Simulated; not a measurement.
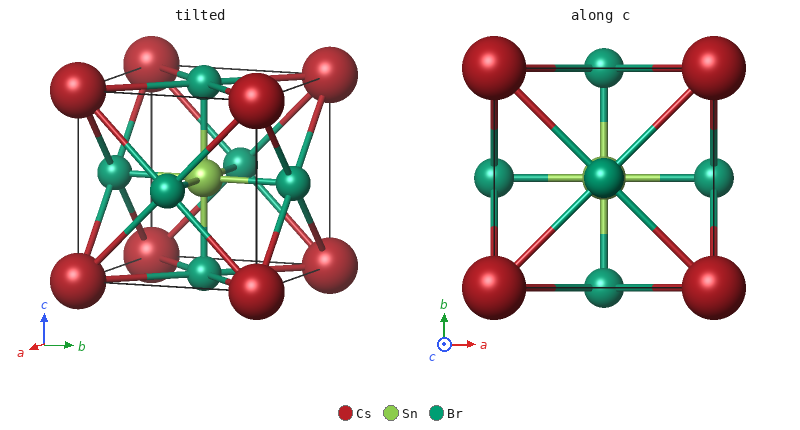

Structure drawing (ball-and-stick), viewed slightly off an axis and along the c axis. Atoms at the boundary of the conventional unit cell (the box) are drawn once for each face, edge or corner they touch.

CsSnBr3, cubic perovskite, space group Pm-3m (No. 221), a = 5.841 Å, b = 5.841 Å, c = 5.841 Å, α = 90.00°, β = 90.00°, γ = 90.00°. Origin of the cell: a structure type filled with these elements by a generator (whether the compound takes this form wasn't checked). Earlier steps of the study may have refined or changed the cell and positions. It was the input of a calculation with the program.

This one geometry was computed with an electronic-structure code (DFT, plane waves, PAW) at three levels of theory: HSE06, PBE and r2SCAN. It was relaxed beforehand with r2SCAN.

> How does the band gap change with the level of theory?

PBE: a gap of 0.50 eV, direct; r2SCAN: a gap of 0.68 eV, direct; HSE06: a gap of 0.94 eV, direct.

> Collect the results in a table.

| level | cutoff (eV) | k-mesh of the run's cell | gap (eV) | pressure (GPa) |
| --- | --- | --- | --- | --- |
| HSE06 | 420 | 4×4×4 | 0.94 | 0.3 |
| PBE | 420 | 4×4×4 | 0.50 | 0.7 |
| r2SCAN | 500 | 4×4×4 | 0.68 | 0.0 |

Gaps are taken on the k-mesh, the band path or extra points of each run.

Wall time of the runs with 5 atoms in the input: PBE single point, 7.4 s; r2SCAN single point, 14 s; HSE06 single point, 11 min. They ran on 2 threads (processor not recorded). This isn't a like-for-like benchmark. The program was a development build.
